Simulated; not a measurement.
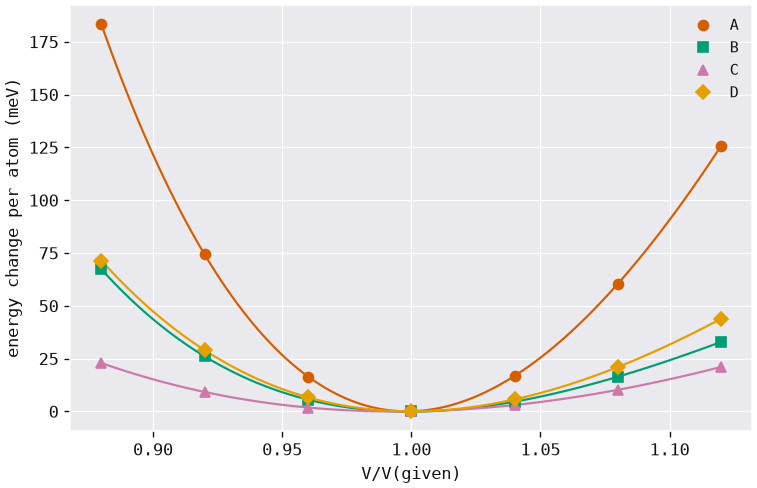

The plot gives the computed energy change per atom against V/V(given), with one curve for each element, for Ba, Hg, In and Mn (all in space group P6_3/mmc (No. 194)). The labels are replaced by letters.

Method: plane-wave DFT, scalar-relativistic PAW made under PBE with cores redone for the functional, no dispersion; the given relaxed cell is scaled uniformly, energy at zero smearing counts from the unscaled cell, pressure at the given Fermi-Dirac smearing is positive in compression. Level: LDA, no spin polarisation.

```csv
setting,value
wave cutoff,420 eV
smearing width,0.1 eV
```

**Which letter stands for which compound?**

A: Mn; B: Hg; C: Ba; D: In.

Note: held non-magnetic: a magnetic state may lie lower (Mn).

Run times: 27 timed runs behind this (inputs of 4 atoms) took 4 to 11 s of wall time each (median 7 s), on 2 threads of Arm Neoverse N1 or Arm Neoverse V1 (where recorded). Some hosts were shared with other jobs. The program was a development build.
